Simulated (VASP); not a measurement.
GeSi₃: geometry relaxation (part 1 of 3)

System: GeSi₃ (I4/mmm, 4 atoms in the cell).
Method: Kohn-Sham DFT of a periodic cell, PBE, VASP PAW PBE potentials, recommended, no spin polarisation (VASP 6.6.1).

The structure was made by a generator; it need not be a known phase.

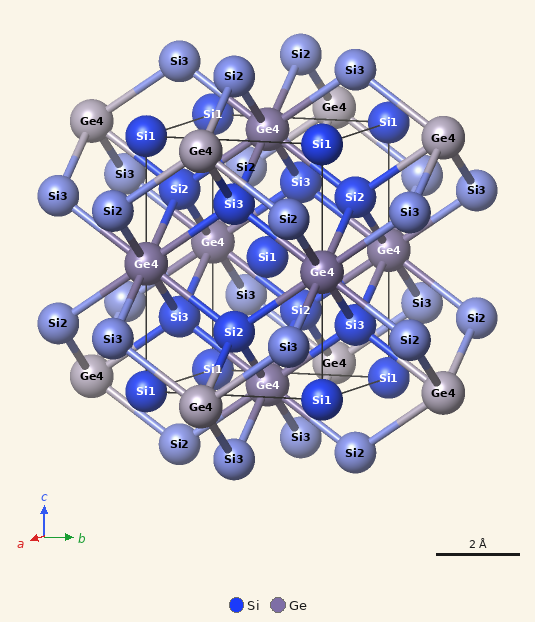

The starting structure (ball-and-stick view of the cell 2 times as large as that of the calculation, set on its symmetry axes, seen slightly off an axis; neighbours outside the cell are drawn fainter; atoms are numbered from 1 in the order of the input). An atom can appear more than once, as a periodic image.

INCAR
```
PREC = Normal
ENCUT = 520
EDIFF = 1E-4
ISMEAR = 0
SIGMA = 0.15
LREAL = False
LASPH = True
NELM = 60
ALGO = Fast
ISIF = 3
LWAVE = False
LCHARG = False
GGA = PE
IBRION = 2
NSW = 24
EDIFFG = -0.08
```

KPOINTS
```
Automatic mesh
0
Gamma
  6 6 6
```

POSCAR
```
Si3Ge
1.0
   -2.2894561400      2.2894561400      3.1328009400
    2.2894561400     -2.2894561400      3.1328009400
    2.2894561400      2.2894561400     -3.1328009400
Si Ge
3 1
Direct
    0.0000000000      0.0000000000      0.0000000000
    0.7500000000      0.2500000000      0.5000000000
    0.2500000000      0.7500000000      0.5000000000
    0.5000000000      0.5000000000      0.0000000000
```

Run on 1 thread of Intel Xeon @ 2.90GHz (Ice Lake), 360 GiB of memory available, shared host.

Run as:
```bash
cat potpaw_PBE.64/Si/POTCAR potpaw_PBE.64/Ge_d/POTCAR > POTCAR
mpirun -np 1 vasp_std > vasp.out
```

OSZICAR
```
N       E                     dE             d eps       ncg     rms          rms(c)
DAV:   1     0.137792163952E+03    0.13779E+03   -0.12551E+04  1102   0.268E+03
DAV:   2    -0.178163703327E+01   -0.13957E+03   -0.13624E+03  1060   0.501E+02
DAV:   3    -0.181823510004E+02   -0.16401E+02   -0.15707E+02  1340   0.110E+02
DAV:   4    -0.186708534239E+02   -0.48850E+00   -0.47741E+00  1274   0.176E+01
DAV:   5    -0.186817354347E+02   -0.10882E-01   -0.10845E-01  1414   0.294E+00    0.387E+00
RMM:   6    -0.186364223555E+02    0.45313E-01   -0.40218E-02  1207   0.201E+00    0.221E+00
RMM:   7    -0.186167643091E+02    0.19658E-01   -0.40166E-02  1120   0.138E+00    0.144E-01
RMM:   8    -0.186163302045E+02    0.43410E-03   -0.52031E-03  1234   0.947E-01    0.133E-01
RMM:   9    -0.186164347571E+02   -0.10455E-03   -0.99352E-04  1137   0.257E-01    0.248E-02
RMM:  10    -0.186164482173E+02   -0.13460E-04   -0.15217E-04   661   0.134E-01
   1 F= -.18616448E+02 E0= -.18603966E+02  d E =-.186164E+02
       N       E                     dE             d eps       ncg     rms          rms(c)
DAV:   1    -0.187215412731E+02   -0.10511E+00   -0.15393E+00  1368   0.214E+01    0.184E+00
RMM:   2    -0.186511795568E+02    0.70362E-01   -0.10776E-01  1225   0.443E+00    0.953E-01
RMM:   3    -0.186286616140E+02    0.22518E-01   -0.47926E-02  1211   0.255E+00    0.188E-01
RMM:   4    -0.186276794965E+02    0.98212E-03   -0.69753E-03  1245   0.101E+00    0.101E-01
RMM:   5    -0.186278685675E+02   -0.18907E-03   -0.22642E-03  1179   0.373E-01    0.528E-02
RMM:   6    -0.186279231322E+02   -0.54565E-04   -0.76969E-04   899   0.260E-01
   2 F= -.18627923E+02 E0= -.18615201E+02  d E =-.114749E-01
       N       E                     dE             d eps       ncg     rms          rms(c)
DAV:   1    -0.187445481201E+02   -0.11668E+00   -0.19969E+00  1339   0.247E+01    0.210E+00
RMM:   2    -0.186521015853E+02    0.92447E-01   -0.14106E-01  1228   0.512E+00    0.109E+00
RMM:   3    -0.186226409721E+02    0.29461E-01   -0.60929E-02  1215   0.288E+00    0.219E-01
RMM:   4    -0.186212832433E+02    0.13577E-02   -0.85989E-03  1246   0.117E+00    0.117E-01
RMM:   5    -0.186214895105E+02   -0.20627E-03   -0.25688E-03  1210   0.429E-01    0.614E-02
RMM:   6    -0.186215000602E+02   -0.10550E-04   -0.40769E-04   956   0.279E-01
   3 F= -.18621500E+02 E0= -.18610596E+02  d E =-.505184E-02
       N       E                     dE             d eps       ncg     rms          rms(c)
DAV:   1    -0.186459515046E+02   -0.24462E-01   -0.33206E-01  1337   0.107E+01    0.831E-01
RMM:   2    -0.186313505822E+02    0.14601E-01   -0.21336E-02  1223   0.200E+00    0.436E-01
RMM:   3    -0.186266040598E+02    0.47465E-02   -0.10695E-02  1219   0.125E+00    0.782E-02
RMM:   4    -0.186263681051E+02    0.23595E-03   -0.13996E-03  1127   0.474E-01    0.412E-02
RMM:   5    -0.186263868196E+02   -0.18715E-04   -0.40393E-04   933   0.201E-01
   4 F= -.18626387E+02 E0= -.18614566E+02  d E =-.993860E-02
       N       E                     dE             d eps       ncg     rms          rms(c)
DAV:   1    -0.186424734462E+02   -0.16105E-01   -0.19726E-01  1297   0.630E+00    0.619E-01
RMM:   2    -0.186352465802E+02    0.72269E-02   -0.92344E-03  1243   0.124E+00    0.346E-01
RMM:   3    -0.186324186309E+02    0.28279E-02   -0.52261E-03  1229   0.834E-01    0.517E-02
RMM:   4    -0.186323810397E+02    0.37591E-04   -0.97511E-04  1093   0.380E-01
   5 F= -.18632381E+02 E0= -.18623217E+02  d E =-.599422E-02
       N       E                     dE             d eps       ncg     rms          rms(c)
DAV:   1    -0.187392609088E+02   -0.10684E+00   -0.17882E+00  1305   0.189E+01    0.189E+00
RMM:   2    -0.186723948713E+02    0.66866E-01   -0.85540E-02  1244   0.373E+00    0.105E+00
RMM:   3    -0.186460685481E+02    0.26326E-01   -0.46593E-02  1232   0.246E+00    0.162E-01
RMM:   4    -0.186457730703E+02    0.29548E-03   -0.88292E-03  1228   0.114E+00    0.840E-02
RMM:   5    -0.186460476625E+02   -0.27459E-03   -0.26971E-03  1225   0.423E-01    0.532E-02
RMM:   6    -0.186460597194E+02   -0.12057E-04   -0.49691E-04   987   0.297E-01
   6 F= -.18646060E+02 E0= -.18636421E+02  d E =-.196729E-01
       N       E                     dE             d eps       ncg     rms          rms(c)
DAV:   1    -0.186700262006E+02   -0.23979E-01   -0.18338E-01  1286   0.443E+00    0.563E-01
RMM:   2    -0.186646336137E+02    0.53926E-02   -0.43948E-03  1214   0.683E-01    0.337E-01
RMM:   3    -0.186619975553E+02    0.26361E-02   -0.35539E-03  1224   0.584E-01    0.328E-02
RMM:   4    -0.186620135631E+02   -0.16008E-04   -0.51951E-04   974   0.232E-01
   7 F= -.18662014E+02 E0= -.18650082E+02  d E =-.159538E-01
       N       E                     dE             d eps       ncg     rms          rms(c)
DAV:   1    -0.187936708520E+02   -0.13167E+00   -0.16757E+00  1224   0.133E+01    0.170E+00
RMM:   2    -0.187438389032E+02    0.49832E-01   -0.39797E-02  1213   0.219E+00    0.102E+00
RMM:   3    -0.187193961533E+02    0.24443E-01   -0.31335E-02  1228   0.177E+00    0.101E-01
RMM:   4    -0.187195753905E+02   -0.17924E-03   -0.42915E-03  1217   0.647E-01    0.372E-02
RMM:   5    -0.187196667520E+02   -0.91362E-04   -0.97795E-04  1140   0.293E-01
   8 F= -.18719667E+02 E0= -.18712780E+02  d E =-.736070E-01
       N       E                     dE             d eps       ncg     rms          rms(c)
DAV:   1    -0.190379124255E+02   -0.31834E+00   -0.73479E+00  1224   0.271E+01    0.345E+00
RMM:   2    -0.188304108545E+02    0.20750E+00   -0.18326E-01  1214   0.490E+00    0.205E+00
RMM:   3    -0.187277255993E+02    0.10269E+00   -0.13379E-01  1232   0.355E+00    0.208E-01
RMM:   4    -0.187286647901E+02   -0.93919E-03   -0.17579E-02  1215   0.120E+00    0.796E-02
RMM:   5    -0.187290520840E+02   -0.38729E-03   -0.40140E-03  1298   0.541E-01    0.406E-02
RMM:   6    -0.187291152066E+02   -0.63123E-04   -0.86137E-04  1078   0.265E-01
   9 F= -.18729115E+02 E0= -.18718845E+02  d E =-.830555E-01
       N       E                     dE             d eps       ncg     rms          rms(c)
DAV:   1    -0.187628930999E+02   -0.33841E-01   -0.60734E-01  1178   0.714E+00    0.943E-01
RMM:   2    -0.187471901402E+02    0.15703E-01   -0.12983E-02  1214   0.119E+00    0.565E-01
RMM:   3    -0.187393177694E+02    0.78724E-02   -0.10177E-02  1224   0.947E-01    0.527E-02
RMM:   4    -0.187393851739E+02   -0.67404E-04   -0.11924E-03  1124   0.278E-01    0.227E-02
RMM:   5    -0.187394087620E+02   -0.23588E-04   -0.24446E-04   723   0.123E-01
  10 F= -.18739409E+02 E0= -.18731816E+02  d E =-.933490E-01
       N       E                     dE             d eps       ncg     rms          rms(c)
DAV:   1    -0.187701518795E+02   -0.30767E-01   -0.65081E-01  1261   0.786E+00    0.104E+00
RMM:   2    -0.187513062199E+02    0.18846E-01   -0.15603E-02  1207   0.130E+00    0.620E-01
RMM:   3    -0.187419295456E+02    0.93767E-02   -0.12182E-02  1224   0.104E+00    0.594E-02
RMM:   4    -0.187420238116E+02   -0.94266E-04   -0.15018E-03  1128   0.307E-01    0.248E-02
RMM:   5    -0.187420517853E+02   -0.27974E-04   -0.27869E-04   738   0.132E-01
  11 F= -.18742052E+02 E0= -.18735406E+02  d E =-.959921E-01
       N       E                     dE             d eps       ncg     rms          rms(c)
DAV:   1    -0.187466005454E+02   -0.45767E-02   -0.10826E-01  1140   0.320E+00    0.419E-01
RMM:   2    -0.187435659645E+02    0.30346E-02   -0.25947E-03  1208   0.545E-01    0.251E-01
RMM:   3    -0.187420399116E+02    0.15261E-02   -0.19839E-03  1221   0.419E-01    0.234E-02
RMM:   4    -0.187420521359E+02   -0.12224E-04   -0.26626E-04   730   0.129E-01
  12 F= -.18742052E+02 E0= -.18734889E+02  d E =-.959924E-01
       N       E                     dE             d eps       ncg     rms          rms(c)
DAV:   1    -0.187668756353E+02   -0.24836E-01   -0.29234E-01  1323   0.101E+01    0.783E-01
RMM:   2    -0.187538106036E+02    0.13065E-01   -0.18871E-02  1225   0.189E+00    0.411E-01
RMM:   3    -0.187495843075E+02    0.42263E-02   -0.93331E-03  1212   0.117E+00    0.753E-02
RMM:   4    -0.187493656601E+02    0.21865E-03   -0.11771E-03  1091   0.440E-01    0.398E-02
RMM:   5    -0.187493826377E+02   -0.16978E-04   -0.36787E-04   913   0.194E-01
  13 F= -.18749383E+02 E0= -.18742461E+02  d E =-.733050E-02
       N       E                     dE             d eps       ncg     rms          rms(c)
DAV:   1    -0.187518544217E+02   -0.24888E-02   -0.20525E-02  1368   0.269E+00    0.203E-01
RMM:   2    -0.187509774486E+02    0.87697E-03   -0.14081E-03  1110   0.502E-01    0.106E-01
RMM:   3    -0.187506893241E+02    0.28812E-03   -0.64685E-04  1037   0.321E-01    0.194E-02
RMM:   4    -0.187506760296E+02    0.13294E-04   -0.12901E-04   661   0.139E-01
  14 F= -.18750676E+02 E0= -.18743806E+02  d E =-.862389E-02
       N       E                     dE             d eps       ncg     rms          rms(c)
DAV:   1    -0.187570856016E+02   -0.63963E-02   -0.76568E-02  1329   0.516E+00    0.401E-01
RMM:   2    -0.187536687670E+02    0.34168E-02   -0.49894E-03  1221   0.966E-01    0.210E-01
RMM:   3    -0.187525519111E+02    0.11169E-02   -0.24496E-03  1173   0.595E-01    0.393E-02
RMM:   4    -0.187524922611E+02    0.59650E-04   -0.30395E-04   881   0.230E-01
  15 F= -.18752492E+02 E0= -.18745706E+02  d E =-.104401E-01
```

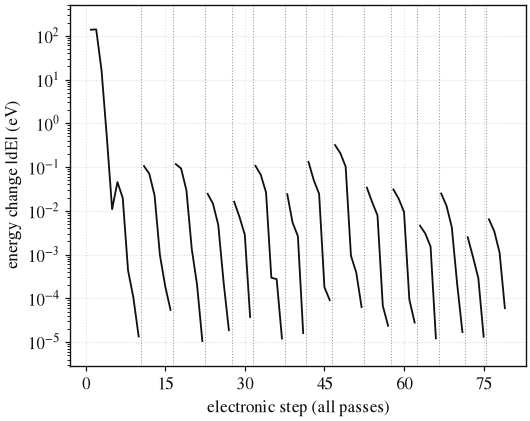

Convergence of the self-consistent field: energy change |dE| against the electronic step. Each stretch between dotted lines is the SCF of one geometry step of a relaxation. The 15 ionic steps take 4 to 10 electronic steps each. The density is held fixed in the first few steps, and dE rises again when its update begins.

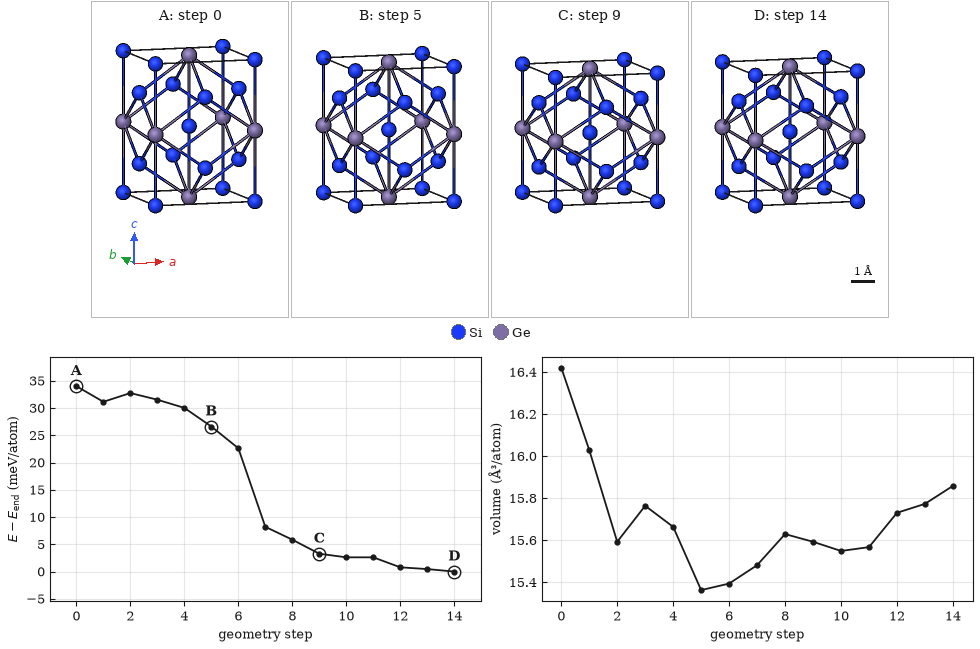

Frames of the relaxation (ball-and-stick view of the cell 2 times as large as that of the calculation, set on its symmetry axes, seen slightly off an axis) above the curves, on which the letters mark them (steps are counted from 0).

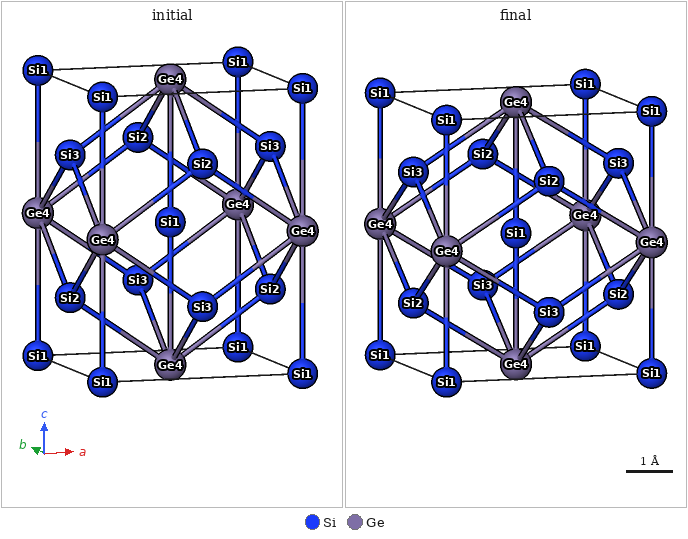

Before (left) and after (right) the relaxation, at one scale (ball-and-stick view of the cell 2 times as large as that of the calculation, set on its symmetry axes, seen slightly off an axis). Over 14 geometry steps the energy falls by 34.0 meV per atom. All forces vanish by symmetry, so only the cell relaxes. No atom moves by more than 0.005 Å relative to the cell. The volume changes by −3.4 %, with a = b 4.579 → 4.695 Å (+2.5 %), c 6.266 → 5.757 Å (−8.1 %). Among the contacts that change: Si1–Ge4 3.133 → 2.878 Å, Si2–Ge4 2.774 → 2.753 Å. Among the angles that change: Ge4–Si3–Ge4 111.2° → 117.0°, Ge4–Si3–Ge4 108.6° → 105.9°. The space group stays I4/mmm (No. 139). (Atoms are counted from 1 in the order of the input.)

Parts of OUTCAR
```
PREC = Normal
   ENCUT = 520
   EDIFF = 1E-4
   ISMEAR = 0
   LREAL = False
   LASPH = True
   NELM = 60
   ISIF = 3
   GGA = PE
   IBRION = 2
   NSW = 24
   EDIFFG = -0.08

 ion  position               nearest neighbor table
   1  0.000  0.000  0.000-   2 2.77   3 2.77   2 2.77   3 2.77   2 2.77   3 2.77   2 2.77   3 2.77

   2  0.750  0.250  0.500-   4 2.77   1 2.77   4 2.77   1 2.77   1 2.77   4 2.77   1 2.77   4 2.77
                             3 3.13   3 3.13
   3  0.250  0.750  0.500-   1 2.77   4 2.77   1 2.77   4 2.77   1 2.77   4 2.77   1 2.77   4 2.77
                             2 3.13   2 3.13
   4  0.500  0.500  0.000-   3 2.77   2 2.77   3 2.77   2 2.77   2 2.77   3 2.77   2 2.77   3 2.77

  LATTYP: Found a body centered tetragonal cell.
 ALAT       =     4.5789122800
 C/A-ratio  =     1.3683603216

  Lattice vectors:

 A1 = (  -2.2894561400,   2.2894561400,   3.1328009400)
 A2 = (   2.2894561400,  -2.2894561400,   3.1328009400)
 A3 = (   2.2894561400,   2.2894561400,  -3.1328009400)

Analysis of symmetry for initial positions (statically):
=====================================================================
 Subroutine PRICEL returns:
 Original cell was already a primitive cell.

 Routine SETGRP: Setting up the symmetry group for a
 body centered tetragonal supercell.

 Subroutine GETGRP returns: Found 16 space group operations
 (whereof 16 operations were pure point group operations)
 out of a pool of 16 trial point group operations.

The static configuration has the point symmetry D_4h.

Analysis of symmetry for dynamics (positions and initial velocities):
=====================================================================
 Subroutine PRICEL returns:
 Original cell was already a primitive cell.

 Routine SETGRP: Setting up the symmetry group for a
 body centered tetragonal supercell.

 Subroutine GETGRP returns: Found 16 space group operations
 (whereof 16 operations were pure point group operations)
 out of a pool of 16 trial point group operations.

The dynamic configuration has the point symmetry D_4h.

 Subroutine INISYM returns: Found 16 space group operations
 (whereof 16 operations are pure point group operations),
 and found     1 'primitive' translations

----------------------------------------------------------------------------------------

                                     Primitive cell

  volume of cell :      65.6837

  direct lattice vectors                    reciprocal lattice vectors
    -2.289456140  2.289456140  3.132800940     0.000000000  0.218392478  0.159601586
     2.289456140 -2.289456140  3.132800940     0.218392478  0.000000000  0.159601586
     2.289456140  2.289456140 -3.132800940     0.218392478  0.218392478  0.000000000
```

Run time: the PBE cell relaxation behind this (4 atoms in its input) took 3.2 min of wall time on one MPI rank of Intel Xeon Platinum 8375C (Ice Lake). The machine was shared with other jobs, which can slow a run.
